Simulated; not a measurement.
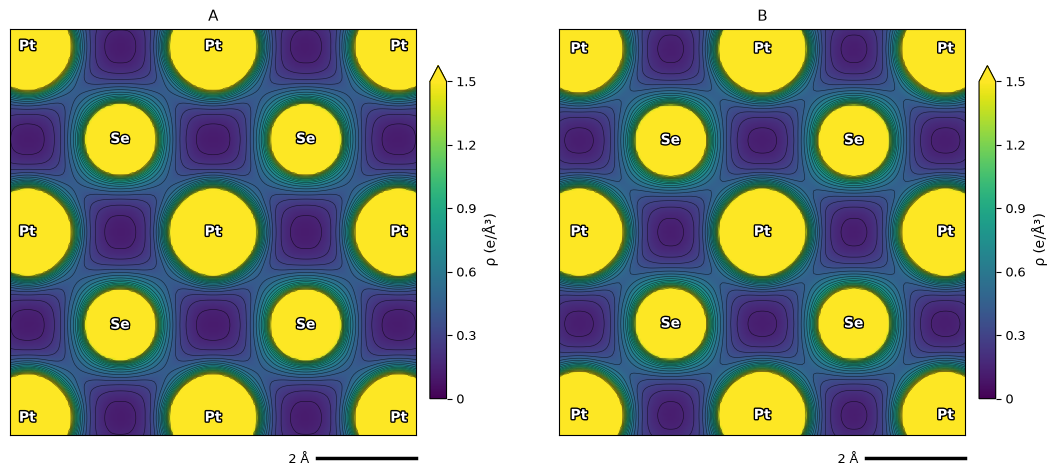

PtSe. The valence electron density of two cells that differ in size, on the (110) plane of each (indices in the axes of the calculation cell), at one length scale and on one colour scale: A has 18.4 Å³ an atom and B 17.7.

The calculation used DFT PBEsol, scalar-relativistic, plane waves, PAW.

The larger cell:

```
CELL_PARAMETERS angstrom
0.00000 2.64018 2.64018
2.64018 0.00000 2.64018
2.64018 2.64018 0.00000
ATOMIC_POSITIONS crystal
Pt 0.50000 0.50000 0.50000
Se 0.00000 0.00000 0.00000
```

The smaller cell: a = 3.685 Å, b = 3.685 Å, c = 3.685 Å, α = 60.00°, β = 60.00°, γ = 60.00°.

> What changes from the larger cell to the smaller?

From the larger cell to the smaller, the shortest Pt–Se contact goes from 2.64 to 2.61 Å, and the density at its midpoint from 0.44 to 0.46 e/Å³; the pressure goes from −5 to −0.1 GPa.

Of two timed runs behind this (inputs of 2 atoms), the shorter took 3.7 s of wall time and the longer 7.7 s, on 4 threads (processor not recorded). Of these: PBEsol single point, 3.7 s. The program was a development build.
